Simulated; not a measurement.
HCl: several calculations on one system

Part 1: Relaxation

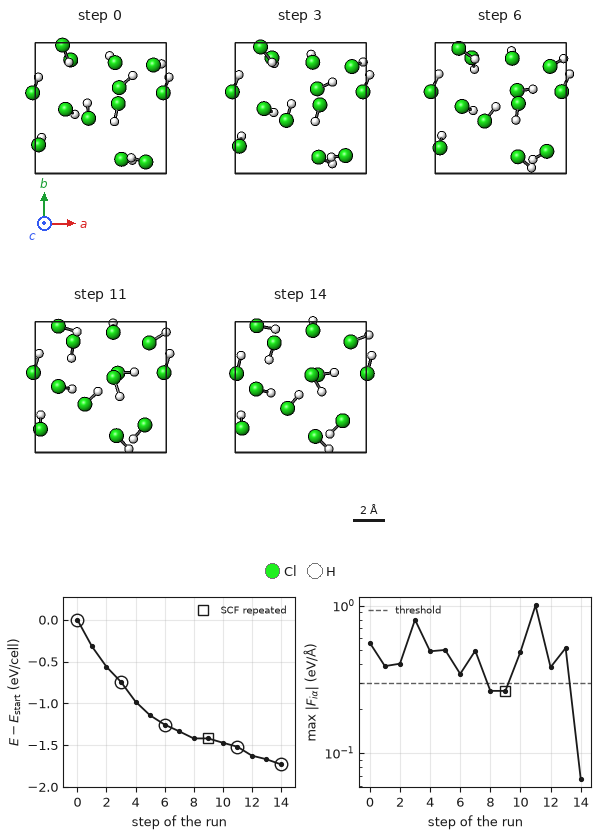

Frames of a relaxation of an amorphous cell of composition HCl, marked on the history of the run. The picture is a ball-and-stick view of the cell of the calculation, seen along the c axis.

The cell holds 12 HCl. The run prepares the start of a later molecular dynamics calculation, from a guessed geometry.

Computed with an electronic-structure code, DFT r2SCAN, scalar-relativistic, plane waves, PAW. Set-up: plane-wave cutoff 500 eV; k-point mesh 1 × 1 × 1; occupations fermi dirac; smearing width 0.05 eV; no spin polarisation; atoms relaxed in a fixed cell; force threshold 0.3 eV/Å; at most 15 steps.

> Describe the path.

Over 13 accepted moves (14 points after the start) the energy falls by 1.728 eV per cell of the calculation. Largest force component left free by the constraints: 0.56 eV/Å at the start, 0.067 eV/Å at the end. 1 step only repeated the SCF at the same geometry. The forces were under the threshold at step 8 (counted from 0), but the run went on from there. The largest move is that of a Cl atom, 1.34 Å roughly along +b. Largest moves by element: Cl 1.34 Å, H 1.32 Å. The cell doesn't change. Near-neighbour distances that change, for instance: Cl–H 1.280 → 1.310 Å. From step 0 to 3: an H atom moves most (0.47 Å), energy −0.743 eV per cell of the calculation. From step 3 to 6: an H atom moves most (0.48 Å), energy −0.510 eV per cell of the calculation. From step 6 to 11: an H atom moves most (0.70 Å), energy −0.264 eV per cell of the calculation. From step 11 to 14: an H atom moves most (0.55 Å), energy −0.211 eV per cell of the calculation.

| step | E − E(0), meV/atom | largest force component, eV/Å | note |
| --- | --- | --- | --- |
| 0 | 0.00 | 0.5582 |  |
| 1 | -13.22 | 0.3880 |  |
| 2 | -23.39 | 0.4032 |  |
| 3 | -30.94 | 0.8013 |  |
| 4 | -40.76 | 0.4894 |  |
| 5 | -47.59 | 0.4998 |  |
| 6 | -52.21 | 0.3437 |  |
| 7 | -55.55 | 0.4938 |  |
| 8 | -59.09 | 0.2636 |  |
| 9 | -59.09 | 0.2635 | same geometry, SCF repeated |
| 10 | -61.24 | 0.4850 |  |
| 11 | -63.21 | 1.0022 |  |
| 12 | -67.67 | 0.3814 |  |
| 13 | -69.46 | 0.5149 |  |
| 14 | -72.02 | 0.0667 |  |

Limits of the set-up: the program's low-accuracy preset was used; the periodic images lie only 8.5 Å apart, so the values are limited by the cell's size.

Part 2: Dynamics

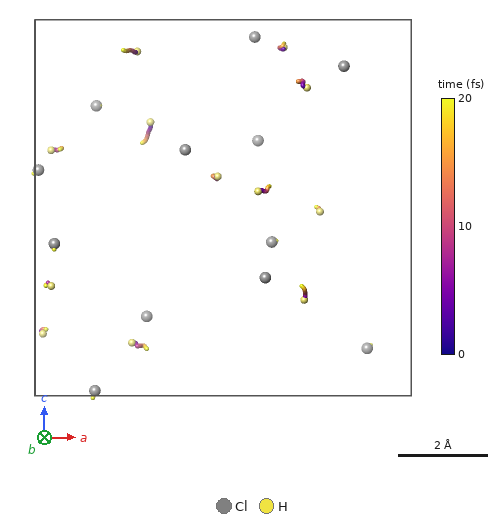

First-principles dynamics of a periodic cell with 12 HCl at 1.187 g/cm³, 20 fs long. Dots mark each atom's position at evenly spaced times, coloured by time; spheres stand at the starting positions. Seen along the b axis in the simulation cell.

These are results of DFT r2SCAN, scalar-relativistic, plane waves, PAW, not measurements. Settings: plane-wave cutoff 500 eV; k-point mesh 1 × 1 × 1; Fermi-Dirac smearing 0.05 eV; low-accuracy preset; Langevin thermostat (NVT); set temperature 350 K; time step 0.5 fs; friction 0.02 per fs.

Input
```yaml
accuracy: low
crystal:
  lattice:
    - [8.490185, 0.0, 0.0]
    - [0.0, 8.490185, 0.0]
    - [0.0, 0.0, 8.490185]
  atoms:
    - { symbol: Cl, position: [0.58442371, 0.5941152, 0.95404032] }
    - { symbol: H, position: [0.6612053, 0.46509975, 0.92646668] }
    - { symbol: Cl, position: [0.05154502, 0.18629198, 0.40459639] }
    - { symbol: H, position: [0.04340883, 0.28660001, 0.29212171] }
    - { symbol: Cl, position: [0.00931549, 0.60429127, 0.60036343] }
    - { symbol: H, position: [0.04317213, 0.74320524, 0.65308087] }
    - { symbol: Cl, position: [0.61243664, 0.12296953, 0.31439874] }
    - { symbol: H, position: [0.71572941, 0.02703226, 0.25530922] }
    - { symbol: Cl, position: [0.15946695, 0.485739, 1.01372852] }
    - { symbol: H, position: [0.27213741, 0.45695204, 0.91564183] }
    - { symbol: Cl, position: [0.62960029, 0.59458463, 0.40914153] }
    - { symbol: H, position: [0.7577602, 0.61249851, 0.48985887] }
    - { symbol: Cl, position: [0.2971939, 0.83987706, 0.21127152] }
    - { symbol: H, position: [0.2578978, 0.71011934, 0.14138795] }
    - { symbol: Cl, position: [0.16345627, 0.97038349, 0.77113765] }
    - { symbol: H, position: [0.30700311, 0.94424778, 0.72795613] }
    - { symbol: Cl, position: [0.82150076, 0.24326946, 0.87654854] }
    - { symbol: H, position: [0.72322861, 0.14187846, 0.81936253] }
    - { symbol: Cl, position: [0.88319913, 0.84712498, 0.12634568] }
    - { symbol: H, position: [1.02104561, 0.89985619, 0.16519044] }
    - { symbol: Cl, position: [0.39964258, 0.33829406, 0.65429254] }
    - { symbol: H, position: [0.48606446, 0.44252269, 0.58324188] }
    - { symbol: Cl, position: [0.59296785, 0.93372294, 0.67863607] }
    - { symbol: H, position: [0.59329513, 1.00844783, 0.54370467] }
basis:
  ecutwfc: 500.0
kpoints:
  mp_grid: { grid: [1, 1, 1] }
hamiltonian:
  xc: r2scan
scf:
  occupations: { method: fermi_dirac, width: 0.05 }
  lower_state_search: "off"
md:
  timestep: 0.5
  n_steps: 40
  ensemble: nvt_langevin
  temperature: 350.0
  initial_velocities: maxwell_boltzmann
  seed: 142541
  friction: 0.02
```

Command:
```bash
dft run input.yaml --threads 1 --pin off --max-ram 3072MiB --backend cpu --events-out ev --progress --plain --runs-dir out
```

Question: What do the traces tell about the motion?

Answer: In the second half of the run the atoms are, in the root-mean-square, this far from where they began (common drift taken out): H 0.29 Å, Cl 0.08 Å. The heavy atoms stay within a fraction of a molecule's size of their starting places; so short a run doesn't tell a liquid from a solid.

Limits of the set-up: the program's low-accuracy preset was used; the periodic images lie only 8.5 Å apart, so the values are limited by the cell's size.

Part 3: Dynamics

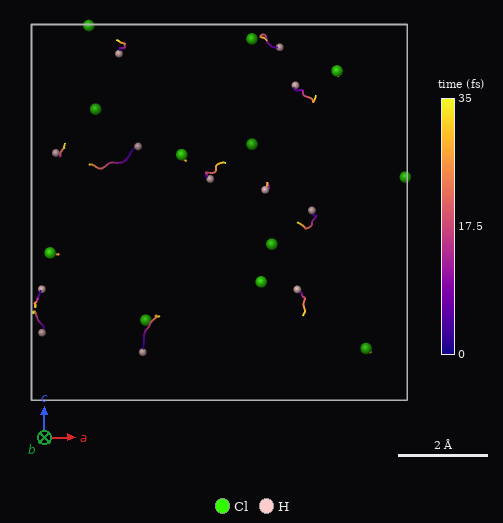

A Born-Oppenheimer molecular dynamics run of a periodic cell with 12 HCl at 1.187 g/cm³, 35 fs long. It starts from the last geometry of an earlier run, with fresh velocities. Lines trace each atom's path, coloured by time; spheres stand at the starting positions. Seen along the b axis in the simulation cell.

Method: DFT r2SCAN, scalar-relativistic, plane waves, PAW. Run with plane-wave cutoff 500 eV; k-point mesh 1 × 1 × 1; Fermi-Dirac smearing 0.05 eV; low-accuracy preset; Langevin thermostat (NVT); set temperature 350 K; time step 0.5 fs; friction 0.05 per fs.

**How do the atoms move?**

In the second half of the run the atoms are, in the root-mean-square, this far from where they began (common drift taken out): H 0.59 Å, Cl 0.11 Å. The heavy atoms stay within a fraction of a molecule's size of their starting places; so short a run doesn't tell a liquid from a solid. The mean temperature in the second half is 334 K (standard deviation 29 K). The potential energy in the second half lies on average 15.8 meV per atom above the first frame.

Limits of the set-up: the program's low-accuracy preset was used; the periodic images lie only 8.5 Å apart, so the values are limited by the cell's size.

The run took 22 min on 1 thread of Arm Neoverse V1, on a shared host, peak memory 1 GiB.
